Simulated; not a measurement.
**SnGe: density, localisation and related maps**

Input

```
crystal:
  lattice:
    - [0.0, 3.0655891969, 3.0655891969]
    - [3.0655891969, 0.0, 3.0655891969]
    - [3.0655891969, 3.0655891969, 0.0]
  atoms:
    - { symbol: Sn, position: [0.0, 0.0, 0.0] }
    - { symbol: Ge, position: [0.25, 0.25, 0.25] }
kpoints:
  mp_grid: { grid: [8, 8, 8] }
  band_path:
    path:
      - [0.0, 0.0, 0.0]
      - [-0.5, -0.5, 0.0]
      - [-0.375, -0.375, 0.25]
      - [-0.375, 0.0, 0.375]
      - [0.0, 0.0, 0.5]
      - [-0.5, -0.25, 0.25]
    npoints: 1
hamiltonian:
  xc: pbe
scf:
  occupations: { method: fermi_dirac, width: 0.02 }
  n_extra_bands: 4
output:
  forces: true
  stress: true
  eigenvalues: true
  write_density: true
  write_potential: true
  elf: true
  volumetric_format: npy
```

Launched as:

```sh
dft run input.yaml --threads 2 --pin off --max-ram 2211MiB --backend cpu --events-out ev --progress --plain --runs-dir out
```

Below, planes, directions and counts refer to the conventional cell (a = 6.13 Å, b = 6.13 Å, c = 6.13 Å, α = 90.00°, β = 90.00°, γ = 90.00°).

Space group F-43m; started from the zincblende prototype, which need not be the ambient phase; computed pressure about 2 GPa in this cell.

Level of theory: DFT, PBE, plane waves, PAW.

Core electrons are frozen (PAW), and the valence fields are smoothed inside the atomic spheres.

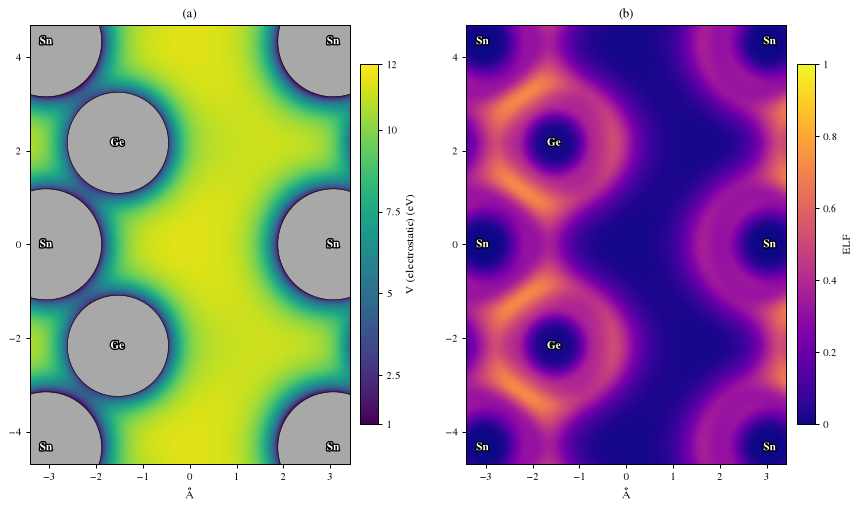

Figure 1. (a) electrostatic potential energy of an electron; (b) ELF on the (011) plane of the conventional cell. Grey discs cover the atomic cores in the potential map.

Describe what can be read from this map.

Answer.
- The plane passes through Sn and Ge nuclei.
- Sn–Ge (2.65 Å): the ELF peaks at about 0.70 between the atoms.
- Outside the cores the potential energy rises away from the atoms and is highest about 2.6 Å from the nearest atoms; its zero is arbitrary.

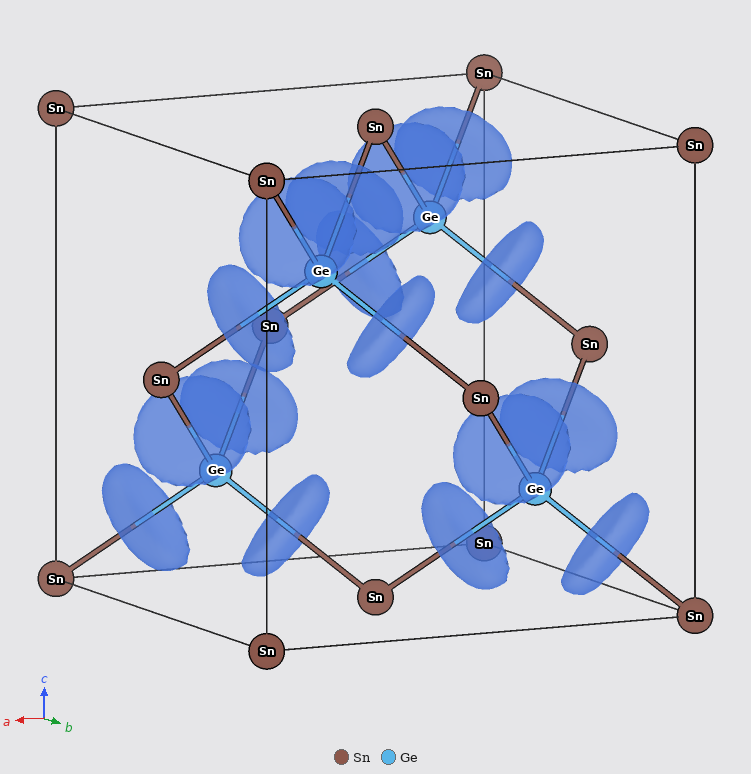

Figure 2. Isosurface of the electron localisation function at 0.6 (blue), seen at an oblique angle. Core shells and regions of very low density are left out. Sticks mark near contacts.

What do the ELF domains correspond to?

Answer. The surface consists of 16 regions between bonded Ge–Sn atoms (shared pairs), counted in one cell of 8 atoms. Regions shared between cells count once.

The PBE single point behind this (2 atoms in its input) took 2.1 s on 2 threads (processor not recorded). The program was a development build.
